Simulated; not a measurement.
HfTe₂ (space group P-3m1, No. 164): the input geometry of an electronic-structure calculation (not necessarily at equilibrium); the starting structure was generated, so it need not be a known form of this composition.

```
CELL_PARAMETERS angstrom
3.97431 0.00000 0.00000
-1.98715 3.44185 0.00000
0.00000 0.00000 6.76008
ATOMIC_POSITIONS crystal
Hf 0.00000 0.00000 0.00000
Te 0.33333 0.66667 0.25810
Te 0.66667 0.33333 0.74190
```

Describe the stacking along c, with columns A (0, 0), B (1/3, 2/3), C (2/3, 1/3) of the hexagonal mesh.

Hf(A) – Te(B) – Te(C) (three layers in 6.76 Å).

Te layers alone: BC, the hexagonal close-packed type.

Hf: one octahedral site, counted in one hexagonal cell. One of the two gaps between Te layers is empty, 3.27 Å wide.

Polytype symbol 1T, the symbol of a layered MX2 polytype (number of slabs in the repeat and lattice).

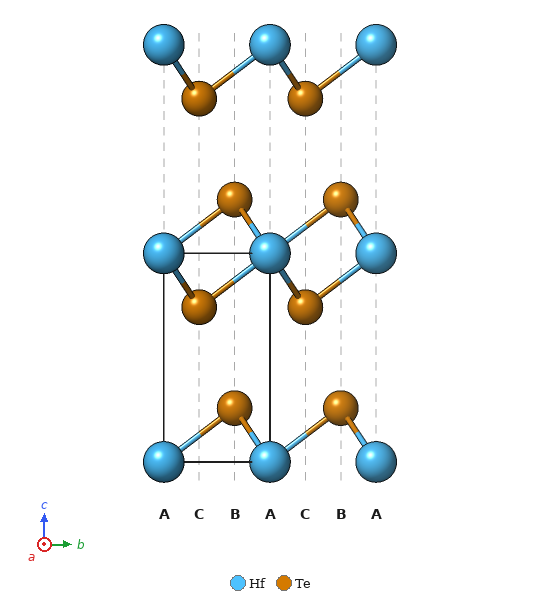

Projection along an edge of the hexagonal mesh, stacking direction c upwards. The dashed lines mark the three columns A (0, 0), B (1/3, 2/3) and C (2/3, 1/3). The sequence starts with the first layer at or above the cell's origin.

The PBEsol single point behind this (3 atoms in its input) took 3.2 s on 4 threads of Arm Neoverse N1, with a peak memory of 0.48 GiB. Command: `dft run input.yaml --threads 4 --pin off --max-ram 3686MiB --backend cpu --events-out ev --progress --plain --runs-dir out`. The host was shared, so the time is rough. The program was a development build.
